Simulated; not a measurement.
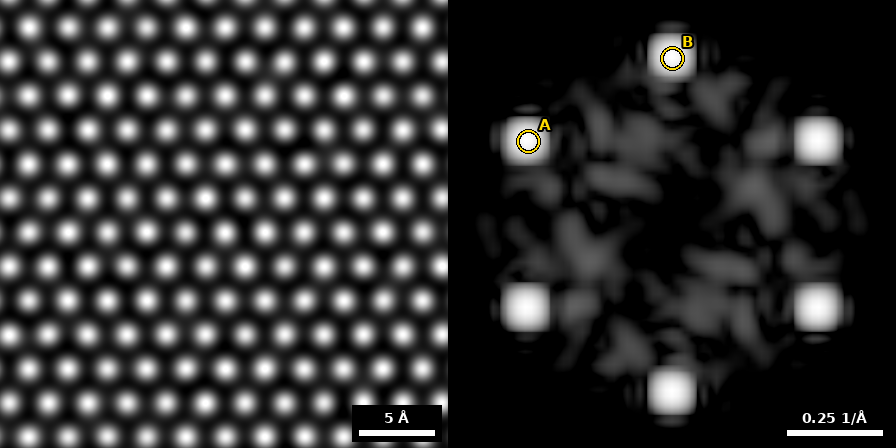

HAADF-like image of Pt (Im-3m, No. 229) along [111]. Simulated incoherent Z contrast: every atom adds Z^1.7 spread by a probe of 1.30 Å full width; channelling and multiple scattering are left out. The probe carries 25 % of its weight in a tail 2.5 times as wide. The speckle of an amorphous layer was added. Structure used: the geometry given to an electronic-structure calculation, possibly off equilibrium; the starting structure was generated, so it need not be a known form of this composition.

The right panel is the modulus of the image's Fourier transform on a logarithmic scale.

a = 3.231 Å, b = 3.231 Å, c = 3.231 Å, α = 90.00°, β = 90.00°, γ = 90.00°

Index the marked spots and give their plane spacings (the zone axis points at the viewer; indices equivalent by symmetry, or all signs reversed, are as good).

A: (0 1 -1), d = 2.28 Å; B: (1 0 -1), d = 2.28 Å. A and B enclose 60°, and every spot obeys the zone law hu + kv + lw = 0 for [111].

The run behind this needed 1.1 s (wall time) on 2 threads of AMD EPYC 9R45 (Zen 5). Command: `dft run input.yaml --threads 2 --pin off --max-ram 5120MiB --backend cpu --events-out ev --progress --plain --runs-dir out`. The host was shared, and the program was a development build.
